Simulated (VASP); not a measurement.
System: P, space group Cmmm (No. 65).

Structure:
```xyz
3
Lattice="1.7764 -6.2173 0.0000 1.7764 6.2173 0.0000 0.0000 0.0000 2.3804" Properties=species:S:1:pos:R:3 pbc="T T T"
P     0.0000    0.0000    1.1902
P     1.7764   -3.8650    1.1902
P     1.7764    3.8650    1.1902
```

How it was computed, with VASP 6.6.1: plane-wave DFT, no spin polarisation; energies at scaled volumes of the given cell, shape and fractions fixed, counted from the fit's minimum, third-order Birch-Murnaghan fit. Level: PBE.

k mesh 8×8×11; occupations Fermi–Dirac; smearing width 0.05 eV; potentials VASP PAW PBE potentials, recommended; wave cutoff 520 eV.

What does the calculation give for the energy and pressure against volume? The volume takes the values 16.48, 16.83, 17.18, 17.53, 17.88, 18.23, 18.58 Å³/atom.

A third-order Birch–Murnaghan fit gives V0 = 17.56 Å³/atom, B0 = 70.9 GPa and B′ = 5.3. The energy is 16.96 meV/atom at volume 16.48 Å³/atom and 11.66 meV/atom at 18.58 Å³/atom; the lowest computed point is at volume 17.53 Å³/atom (0.08 meV/atom). The pressure falls from 5.44 GPa at volume 16.48 Å³/atom to −3.59 GPa at 18.58 Å³/atom, and changes sign near 17.56 Å³/atom.

| volume (Å³/atom) | energy (meV/atom) | pressure (GPa) |
| --- | --- | --- |
| 16.48 | 16.96 | 5.44 |
| 16.83 | 7.35 | 3.34 |
| 17.18 | 1.96 | 1.59 |
| 17.53 | 0.08 | 0.11 |
| 17.88 | 1.23 | −1.20 |
| 18.23 | 5.14 | −2.42 |
| 18.58 | 11.66 | −3.59 |

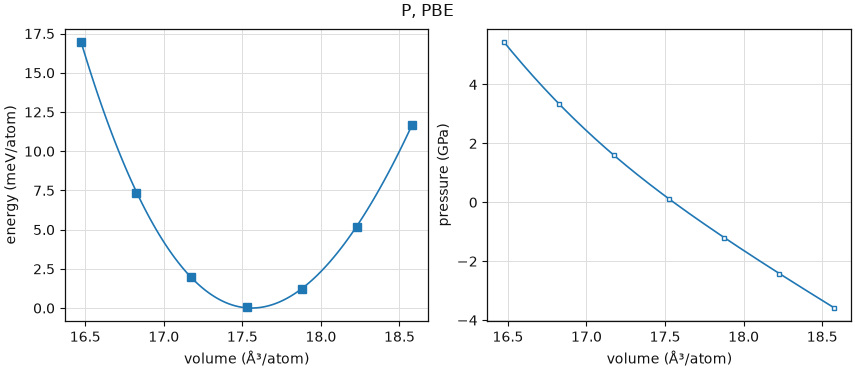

Limits of the calculation: the atomic fractions, and in a volume scan the shape, are frozen while scaling, which makes layered, chain and framework solids too stiff.

Wall times with 3 atoms in the input: PBE single point, 46 s; PBE equation of state (7 runs), 47 s to 6.3 min each. They ran on one MPI rank of Intel Xeon Platinum 8488C (Sapphire Rapids). Launch command: `mpirun -np 1 vasp_std > vasp.out`. Each time covers all that its run computed. The hosts were shared with other jobs, which can slow a run.
